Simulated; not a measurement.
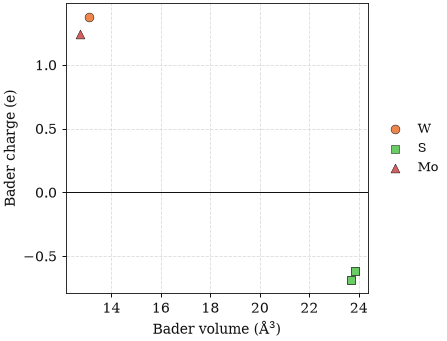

Bader charges of the atoms (positive: electrons lost), against the volumes of their basins.

The material is MoWS₄, space group P-6m2, 6 atoms in the cell.

Level of theory: DFT PBE, scalar-relativistic, plane waves, PAW, no spin polarisation, 12×12×2 k mesh, Gaussian smearing of 0.02 eV.

**Which way does charge flow, and how much?**

The Bader charges are W +1.38 e, Mo +1.24 e and S from −0.69 to −0.62 e. Summed over the cell, W gives up most (1.4 e) and S takes most (2.6 e).

**Which atoms take the most room?**

S has the largest basins, 23.8 Å³ on average, and Mo the smallest, 12.7 Å³.

The structure is an invented one, so it need not be a known or stable phase. Spin-orbit coupling is left out, which matters for W.

Cost: the PBE single point behind this (6 atoms in its input) took 70 s of wall time on one thread of Intel Xeon 6975P-C (Granite Rapids), with a peak memory of 0.73 GiB. The host was shared, and the program was a development build.
